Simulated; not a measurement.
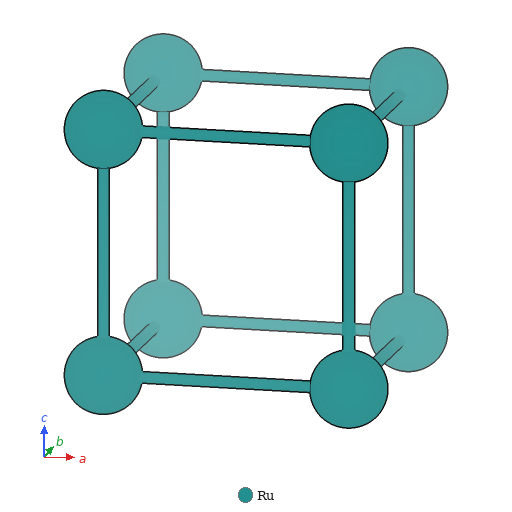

System: Ru, space group Pm-3m (No. 221). The picture shows the conventional cell.

Structure:
```xyz
1
Lattice="2.4914 0.0000 0.0000 0.0000 2.4914 0.0000 0.0000 0.0000 2.4914" Properties=species:S:1:pos:R:3 pbc="T T T"
Ru    0.0000    0.0000    0.0000
```

Input of one of the runs behind the figure:
```
crystal:
  lattice:
    - [2.4577692522, 0.0, 0.0]
    - [0.0, 2.4577692522, 0.0]
    - [0.0, 0.0, 2.4577692522]
  atoms:
    - { symbol: Ru, position: [0.0, 0.0, 0.0] }
hamiltonian:
  xc: r2scan
  pseudopotentials:
    kind: paw
    paw:
      Ru: "pseudopotentials/Ru.paw"
basis:
  ecutwfc: 500
  fft_grid_basis: typed
kpoints:
  mp_grid: { grid: [14, 14, 14], shift: [0, 0, 0] }
magnetization:
  spin_polarized: false
scf:
  occupations: { method: fermi_dirac, width: 0.1 }
  lower_state_search: "off"
output:
  stress: true
```

Command:
```bash
dft run input.yaml --threads 1 --pin off --max-ram 3584MiB --backend cpu --events-out ev --progress --plain --runs-dir out
```

Calculation: plane-wave DFT, scalar-relativistic PAW made under PBE with cores redone for the functional, no dispersion; the given relaxed cell is scaled uniformly, energy at zero smearing counts from the unscaled cell, pressure at the given Fermi-Dirac smearing is positive in compression. Level: r2SCAN, no spin polarisation.

- wave cutoff: 500 eV
- smearing width: 0.1 eV
- k mesh: 14×14×14

V(given) is 15.47 Å³/atom.

Describe the result: the energy change per atom and pressure against V/V(given). The V/V(given) takes the values 0.88, 0.92, 0.96, 1.00, 1.04, 1.08, 1.12.

A third-order Birch–Murnaghan fit gives V0 = 15.46 Å³/atom, B0 = 239 GPa and B′ = 4.7. The energy change per atom is 210 meV at V/V(given) 0.88 and 135 meV at 1.12; the lowest computed point is at V/V(given) 1.00 (0 meV), in a single well. The pressure falls from 41.46 GPa at V/V(given) 0.88 to −20.44 GPa at 1.12, and changes sign near 1.00.

| V/V(given) | energy change per atom (meV) | pressure (GPa) |
| --- | --- | --- |
| 0.88 | 210 | 41.46 |
| 0.92 | 86 | 24.52 |
| 0.96 | 20 | 11.03 |
| 1.00 | 0 | 0.28 |
| 1.04 | 17 | −8.28 |
| 1.08 | 64 | −15.07 |
| 1.12 | 135 | −20.44 |

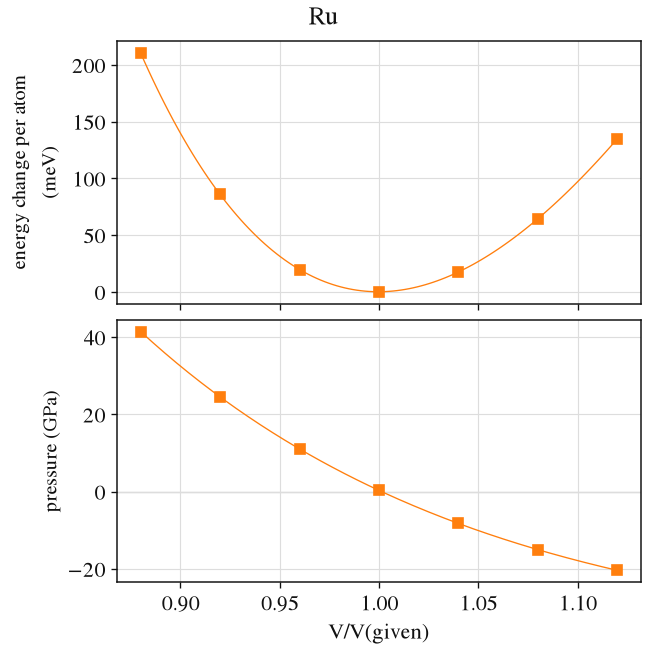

Cost: 7 timed runs behind this (r2SCAN equation of state) needed 3.2 to 5.9 s of wall time each (median 5.1 s), on one thread of Intel Xeon Platinum 8259CL (Skylake/Cascade Lake). The hosts were shared with other jobs. The program was a development build.
